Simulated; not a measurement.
C64H: several calculations on one system

### Relaxation

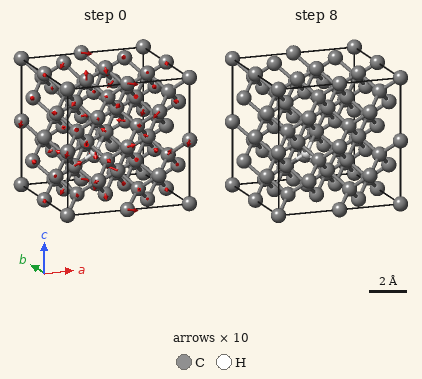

The structure of a defect cell of composition C$_{64}$H (cell charge −1) before (left) and after (right) a relaxation, at one scale. The red arrows give the displacements, magnified 10 times.

Style: ball-and-stick. Shown: the cell of the calculation, slightly off an axis.

All numbers below come from DFT, PBEsol, PAW, plane waves. Set-up: plane-wave cutoff 420 eV; k-point mesh 1 × 1 × 1; mesh shifted by (0.25, 0.25, 0.25); no spin polarisation; atoms relaxed in a fixed cell; force threshold 0.03 eV/Å; at most 80 steps.

**Summarise the run.**

The largest move is that of a C atom, 0.083 Å along [−2 2 1]. Largest moves by element: C 0.083 Å, H 0.069 Å. The lattice vectors keep their values. Some distances before and after: C–H 1.598 → 1.481 Å, C–C 1.512 → 1.609 Å, C–H 1.571 → 1.479 Å, C–C 1.620 → 1.537 Å. Among the angles between lasting bonds that change: C–C–C 112.0° → 104.8°, C–C–C 111.5° → 106.2°, C–C–C 106.2° → 111.5°. After 8 geometry steps the energy has fallen by 2.195 eV per cell of the calculation. The largest force component goes from 3.3 to 0.0098 eV/Å. Cost: 4 s on 1 × NVIDIA GB200 with 8 threads of Arm Neoverse-V2, peak memory 1.6 GiB.

Limits of the set-up: the periodic images lie only 7.1 Å apart, so the values are limited by the cell's size; the cell is charged, on a uniform background, and energies carry no finite-size correction.

### Relaxation

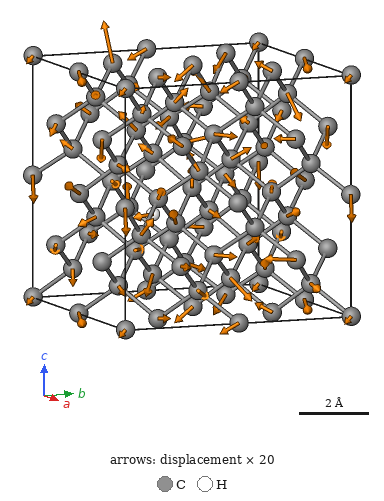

This is a relaxation of a defect cell of composition C64H. The starting structure is drawn; orange arrows show the displacements, 20 times their true length.

A ball-and-stick model of the cell of the calculation, seen slightly off an axis.

Method: DFT, PBEsol, PAW, plane waves. (plane-wave cutoff 420 eV; k-point mesh 1 × 1 × 1; mesh shifted by (0.25, 0.25, 0.25); collinear spin; atoms relaxed in a fixed cell; force threshold 0.03 eV/Å; at most 80 steps)

What did the optimiser do to the structure, and how much energy did it gain?

Answer. Over 3 geometry steps the energy falls by 1.935 eV per cell of the calculation. Largest force component: 3.6 eV/Å at the start, 0.029 eV/Å at the end. The largest moves, 0.065 Å, are those of C atoms. By element the largest moves are C 0.065 Å, H 0.034 Å. The lattice vectors keep their values. Some distances before and after: C–C 1.620 → 1.537 Å, C–C 1.477 → 1.537 Å, C–C 1.591 → 1.532 Å, C–C 1.505 → 1.558 Å. Bond angles that change, for instance: C–C–C 104.2° → 109.5°, C–C–C 104.7° → 109.9°, C–C–C 113.5° → 109.4°.

Limits of the set-up: the periodic images lie only 7.1 Å apart, so the values are limited by the cell's size.

### Defect

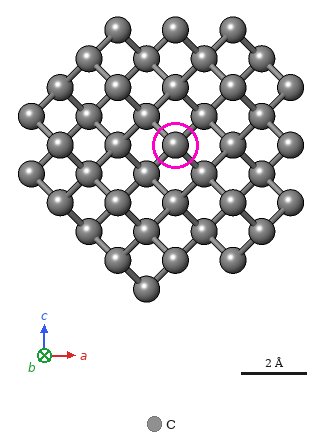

Perfect C. Style: ball-and-stick. Shown: the atoms within 4.6 Å of one point, in a slice 5.0 Å thick across the line of sight, along the b axis.

Computed with DFT, PBEsol, PAW, plane waves. (plane-wave cutoff 420 eV; k-point mesh 1 × 1 × 1; mesh shifted by (0.25, 0.25, 0.25); no spin polarisation) Fermi-Dirac smearing of 0.01 eV. A uniform background neutralises the charged cell. The axes drawn are those of the host's conventional cell.

An extra hydrogen atom is put between the host's atoms (an interstitial) at the ringed place, in charge state +1. The supercell has 64 sites, and the atoms are relaxed at the host's cell.

Question: Predict the relaxed surroundings of the defect.

Answer: The H atom starts at a place that has, in the undisturbed host, about 10 C at 1.54 to 1.78 Å around it and ends with 2 C at 1.16 to 1.17 Å. Of the host's atoms, a carbon atom moves furthest from its site, by 0.22 Å. The H atom itself moves about 0.97 Å from where it was put, the exact value depending on how a shift of the host is counted.

The relaxed defect, seen from the same direction:

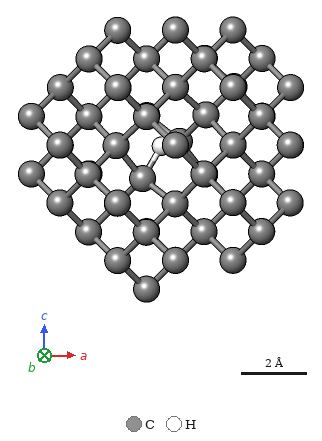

Limits of the set-up: the periodic images lie only 7.1 Å apart, so the values are limited by the cell's size; the cell is charged, on a uniform background, and energies carry no finite-size correction.
